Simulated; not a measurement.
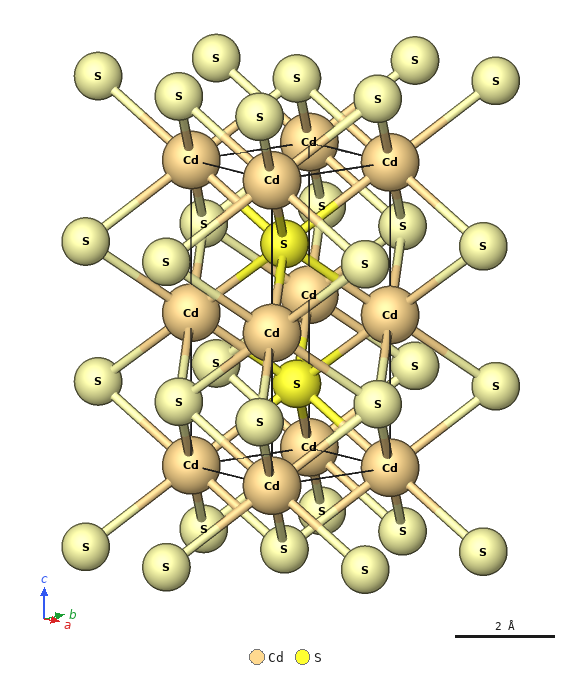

We look at a ball-and-stick model of the crystal slightly off an axis. The outline marks the conventional unit cell. Periodic images bonded to atoms of the box are shown as well, in fainter colours.

CdS, nickel arsenide (NiAs) type, space group P6_3/mmc (No. 194), a = 4.043 Å, b = 4.043 Å, c = 6.212 Å, α = 90.00°, β = 90.00°, γ = 120.00°. Provenance: a structure type filled with these elements by a generator (whether the compound takes this form wasn't checked). The cell was then strained or its atoms displaced on purpose. A calculation with the program used it as input.

This one geometry was computed with an electronic-structure code (DFT, plane waves, PAW) at three levels of theory: HSE06, PBE and r2SCAN. It was relaxed with r2SCAN and then strained.

Q: Which level gives the highest pressure at this volume, and what does that say about its equilibrium volume?

A: Highest: PBE (-2.3 GPa), which points to the largest equilibrium volume. Lowest, with the smallest volume: HSE06 (-4.2 GPa) and r2SCAN (-4.2 GPa). Levels within 0.5 GPa of each other can't be told apart.

Q: How does the band gap change with the level of theory?

A: PBE: a gap of 0.30 eV, indirect; r2SCAN: a gap of 0.88 eV, indirect; HSE06: a gap of 1.23 eV, indirect.

Q: Collect the results in a table.

A:
| level | cutoff (eV) | k-mesh of the run's cell | gap (eV) | pressure (GPa) |
| --- | --- | --- | --- | --- |
| HSE06 | 420 | 6×6×4 | 1.23 | -4.2 |
| PBE | 420 | 12×12×4 | 0.30 | -2.3 |
| r2SCAN | 500 | 12×12×4 | 0.88 | -4.2 |

Gaps are taken on the k-mesh, the band path or extra points of each run.

Wall time of the runs with 4 atoms in the input: PBE single point, 2.5 s; r2SCAN single point, 6.5 s; HSE06 single point, 64 s. They ran on 4 threads (processor not recorded). The times give a sense of scale, and aren't a controlled comparison. The program was a development build.
